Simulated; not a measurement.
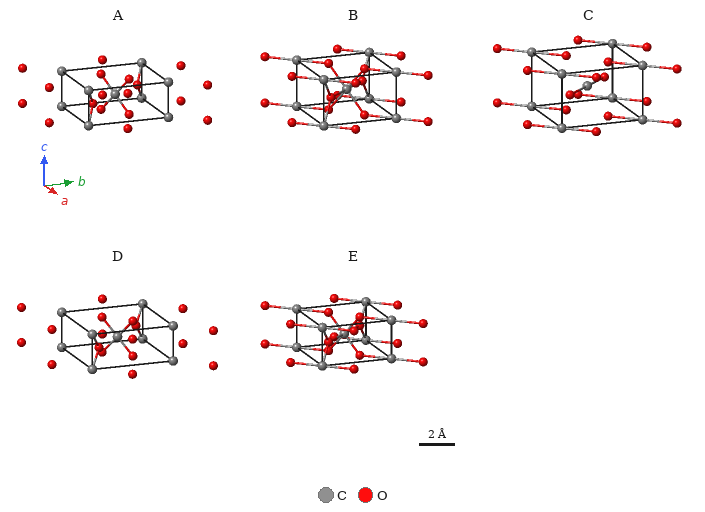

5 geometries from one relaxation of crystalline CO₂ (built on the MgF2-58 type type), in shuffled order. The picture is a ball-and-stick view of the cell of the calculation, seen slightly off an axis.

These are results of DFT, PBEsol, plane waves, PAW, not measurements. (plane-wave cutoff 420 eV; k-point mesh 4 × 4 × 6; occupations fermi dirac; smearing width 0.03 eV; no spin polarisation; cell and atoms relaxed; force threshold 0.01 eV/Å; at most 120 steps)

**Put them in the order of the run, from the start to the converged end.**

C, B, E, A, D. They are steps 0, 3, 6, 9, 23, at +16.161 eV per cell of the calculation, +8.280 eV per cell of the calculation, +1.773 eV per cell of the calculation, +63.9 meV per cell of the calculation relative to the last. After 18 accepted moves (23 points after the start) the energy has fallen by 16.161 eV per cell of the calculation. The largest force component goes from 0.62 to 0.00039 eV/Å. The pressure goes from −36.65 to −0.01 GPa. The line search rejected the trial step at point 21 of the run, counted from 0. The SCF was repeated 4 times at an unchanged geometry on a basis and grid sized afresh for the cell, which shifted the energy by 17.0 meV per cell of the calculation at most. The largest moves relative to the cell, 0.43 Å, are those of O atoms. C stays in place. Cell: a 4.964 → 5.022 Å (+1.2 %), b 5.061 → 5.071 Å (+0.2 %), c 3.306 → 2.137 Å (−35.4 %). Volume −34.5 %. Among the contacts that change: C–O 2.166 → 1.459 Å, C–O 2.154 → 2.575 Å. New near contacts form: C–O (2.17 → 1.46 Å). The space group stays Pnnm (No. 58).

Timing: a run of the PBEsol relaxation behind this (6 atoms in its input) took 23 s (wall time) on 2 threads of Intel Xeon 6975P-C (Granite Rapids), with a peak memory of 0.42 GiB. Launch command: `dft run input.yaml --threads 2 --pin off --max-ram 2211MiB --backend cpu --events-out ev --progress --plain --runs-dir out`. The host was shared, and the program was a development build.
